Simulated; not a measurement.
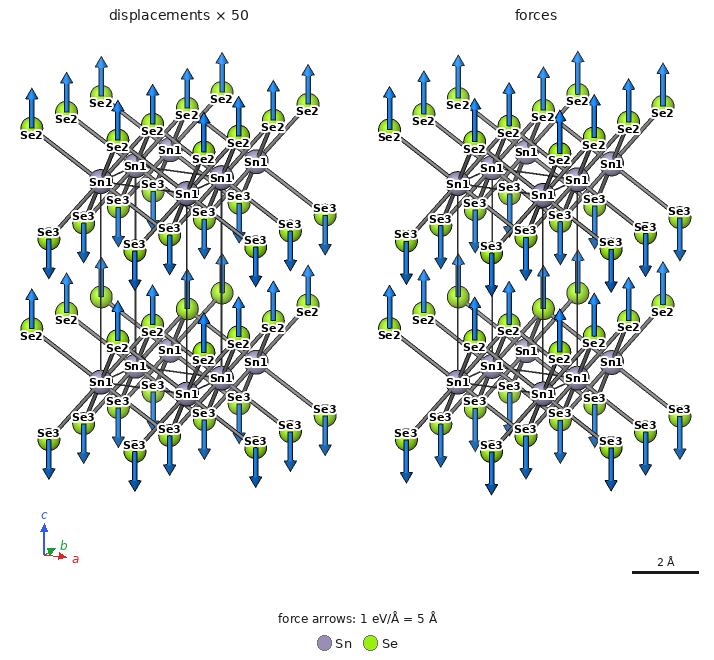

Left: crystalline SnSe2 (built on the 1T (CdI2) bulk type), with blue arrows for the displacements applied to it (without the part that the change of the cell carries along). Right: the displaced structure with the computed forces. Besides, all lengths are scaled by −1.0 % (volume −3.0 %). The picture is a ball-and-stick view of the cell of the calculation, repeated 1 × 2 × 1 with one cell outlined, seen slightly off an axis.

Level of theory: DFT, PBE, plane waves, PAW. Settings: plane-wave cutoff 420 eV; k-point mesh 12 × 12 × 4; occupations fermi dirac; smearing width 0.02 eV; no spin polarisation.

How do the forces relate to the distortion?

The Se atoms are displaced by 0.03 Å relative to the cell: Se3 0.03 Å along −c. No relaxation follows. Some distances before and after: Se–Sn 2.713 → 2.701 Å. The space group stays P-3m1 (No. 164). The energy rises by 12.7 meV per atom. Pressure: 2.9 GPa before, 4.2 GPa after. The principal stresses (compression positive) are 3.7 GPa along c and 4.5 GPa across it. The largest forces, 0.27 eV/Å, act on Se2 and Se3; on Se2 it points along +c. The forces point along the displacements (cosine 1.00).

Limits of the set-up: without a dispersion correction the spacing of layers or molecules that only dispersion holds together is unreliable.

Timing: two timed runs behind this (PBE single point; inputs of 3 atoms) took 3.1 s of wall time each, on 2 threads of AMD EPYC 7R13 (Zen 3). Launch command: `dft run input.yaml --threads 2 --pin off --max-ram 29491MiB --backend cpu --events-out ev --progress --plain --runs-dir out`. The hosts were shared, so the times are rough. The program was a development build.
